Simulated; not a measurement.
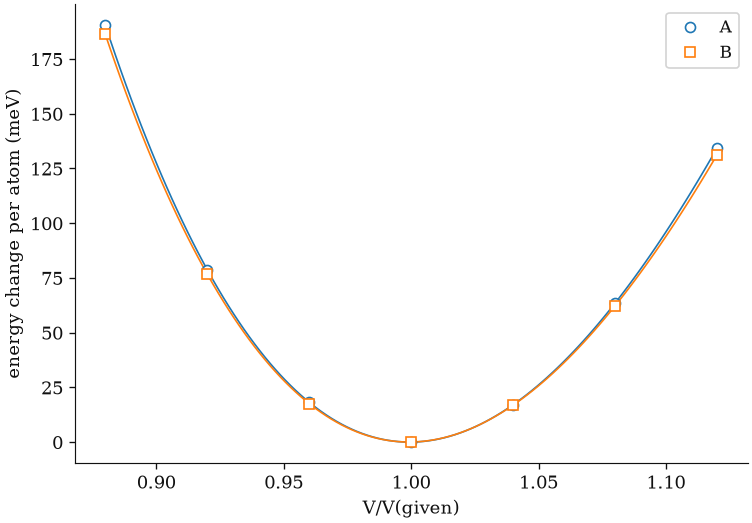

The picture above shows the energy change per atom against V/V(given), with one curve for each functional, for Ta (space group P6/mmm). The labels are replaced by letters. In alphabetical order the cases are: PBE; r2SCAN.

Computed with an electronic-structure code: plane-wave DFT, scalar-relativistic PAW made under PBE with cores redone for the functional, no dispersion; the given relaxed cell is scaled uniformly, energy at zero smearing counts from the unscaled cell, pressure at the given Fermi-Dirac smearing is positive in compression. All runs: no spin polarisation.

```csv
setting,value
smearing width,0.1 eV
k mesh,9×9×13
```

Which letter stands for which functional?

Answer. A: r2SCAN; B: PBE.

Cost: 14 timed runs behind this (inputs of 3 atoms) took 7.8 to 26 s of wall time each (median 21 s), on one thread of Intel Xeon Platinum 8259CL (Skylake/Cascade Lake). The hosts were shared with other jobs. The program was a development build.
